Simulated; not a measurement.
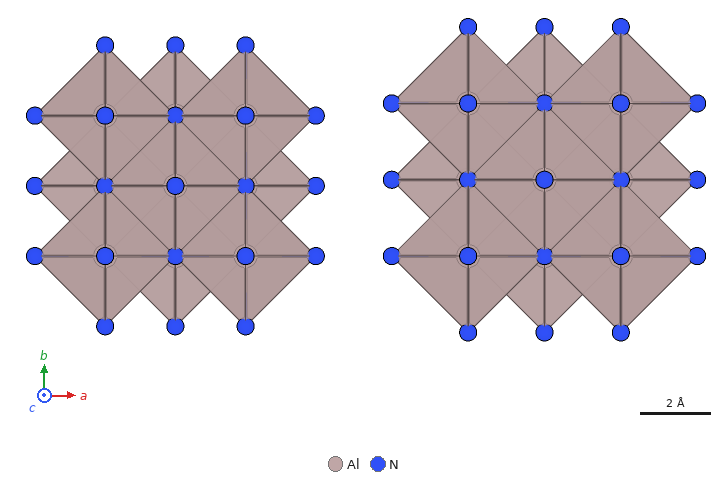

Two geometries of solid AlN (built on the LiH-225 type type), drawn at one scale. One is the start of a relaxation, the other its converged end. Style: polyhedral. Shown: the conventional cell (4 times the calculation's cell), along the c axis. Lengths and directions refer to the drawn axes.

All numbers below come from an electronic-structure code, DFT, PBEsol, plane waves, PAW. (plane-wave cutoff 420 eV; k-point mesh 8 × 8 × 8; occupations fermi dirac; smearing width 0.03 eV; no spin polarisation; cell and atoms relaxed; force threshold 0.01 eV/Å; at most 120 steps)

Q: Which one is relaxed?

A: The left one is the relaxed one. The atoms keep their places relative to the cell (all moves are under 0.005 Å). The drawn cell changes as follows: a = b = c 4.398 → 4.045 Å (−8.0 %); the volume changes by −22.2 %. Some distances before and after: Al–N 2.199 → 2.023 Å. The space group stays Fm-3m (No. 225). The energy falls by 360 meV per atom in 5 accepted moves (7 points after the start). All forces vanish by symmetry, so only the cell relaxes. Pressure: −39.58 GPa at the start and 0.00 GPa at the end. The SCF was repeated twice at an unchanged geometry on a basis and grid sized afresh for the cell, which shifted the energy by 2.3 meV per atom at most.

Time and hardware: the PBEsol relaxation behind this (2 atoms in its input) needed 2 s of wall time on 2 threads of AMD EPYC 7R13 (Zen 3), with a peak memory of 0.42 GiB. Launch command: `dft run input.yaml --threads 2 --pin off --max-ram 29491MiB --backend cpu --events-out ev --progress --plain --runs-dir out`. The host was shared with other jobs. The program was a development build.
